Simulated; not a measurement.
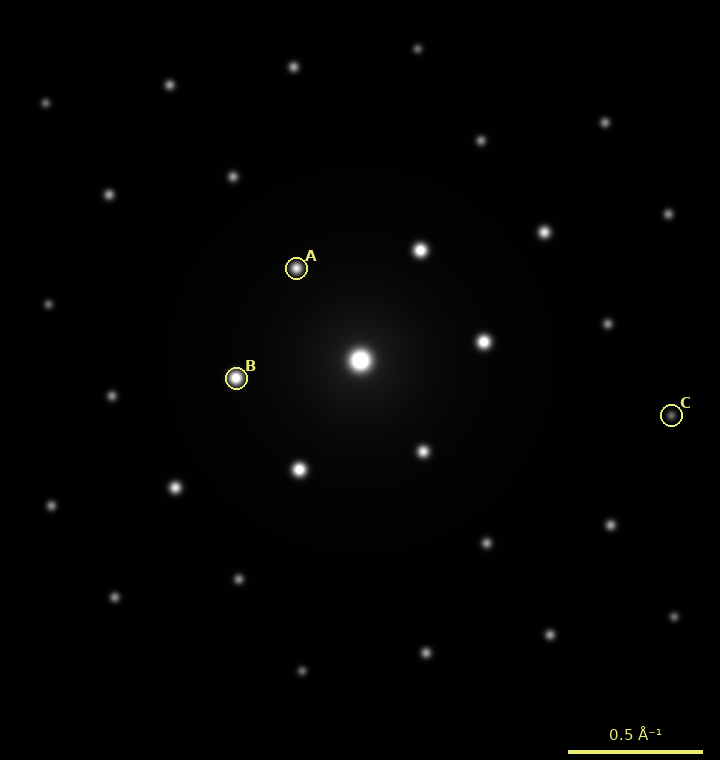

Kinematic zone-axis pattern, calculated for 80 keV electrons with B = 0.5 Å². The zone axis points towards the electron source and the pattern is seen from the source side.

Crystal: Pd, space group P6_3/mmc (No. 194), a = 2.763 Å, c = 4.656 Å (hexagonal axes). Structure: the input geometry of an electronic-structure calculation (not necessarily at equilibrium); the starting structure was generated, so it need not be a known form of this composition.

Spot A is indexed 0 -1 0 and spot B 1 -1 -1.

**Give hkl for C.**

C = −A − 2B = -2 3 2 (d = 0.843 Å).

**Find the zone axis.**

The cross product of A and B is parallel to [101]; every spot obeys hu + kv + lw = 0.

**What are the spacings of A and B and the angle between them?**

d(A) = 2.393 Å, d(B) = 2.128 Å, and the angle is 63.6°.

Cost: the PBE single point behind this (2 atoms in its input) took 11 s (wall time) on 2 threads (processor not recorded). The program was a development build.
